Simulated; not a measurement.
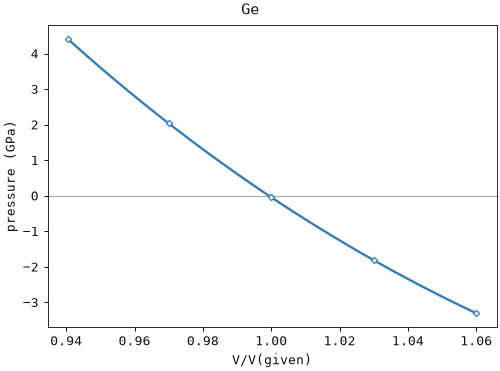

The plot gives the computed pressure against V/V(given) for Ge, space group Fm-3m (No. 225).

Cell as given: a = 3.025 Å, b = 3.025 Å, c = 3.025 Å, α = 60.00°, β = 60.00°, γ = 60.00°; 1 atom.

Method: periodic Kohn-Sham DFT of a crystal at fixed atoms, scaled to the stated factor times the given cell; pressure positive in compression. Level: PBE.

method frozen-core PAW; relativity scalar; k mesh 16×16×16; occupations Fermi–Dirac; smearing width 0.08 eV; wave cutoff 420 eV; PAW set soft_2.

V(given) is 19.58 Å³/atom.

> How does the pressure vary with V/V(given)?

It falls from 4.407 GPa at V/V(given) 0.941 to −3.309 GPa at 1.060, and changes sign near 0.999.

> What does the calculation give for the volume at zero pressure from a fit of the pressures?

19.6 Å³/atom.

> What does the calculation give for the bulk modulus from that fit?

64.3 GPa.

Cost: 5 timed runs behind this took 5.9 to 22 s of wall time each (median 8.8 s), on one thread (processor not recorded). Launch command: `dft run input.yaml --threads 1 --pin off --max-ram 2048MiB --backend cpu --events-out ev --progress --plain --runs-dir out`. The program was a development build.
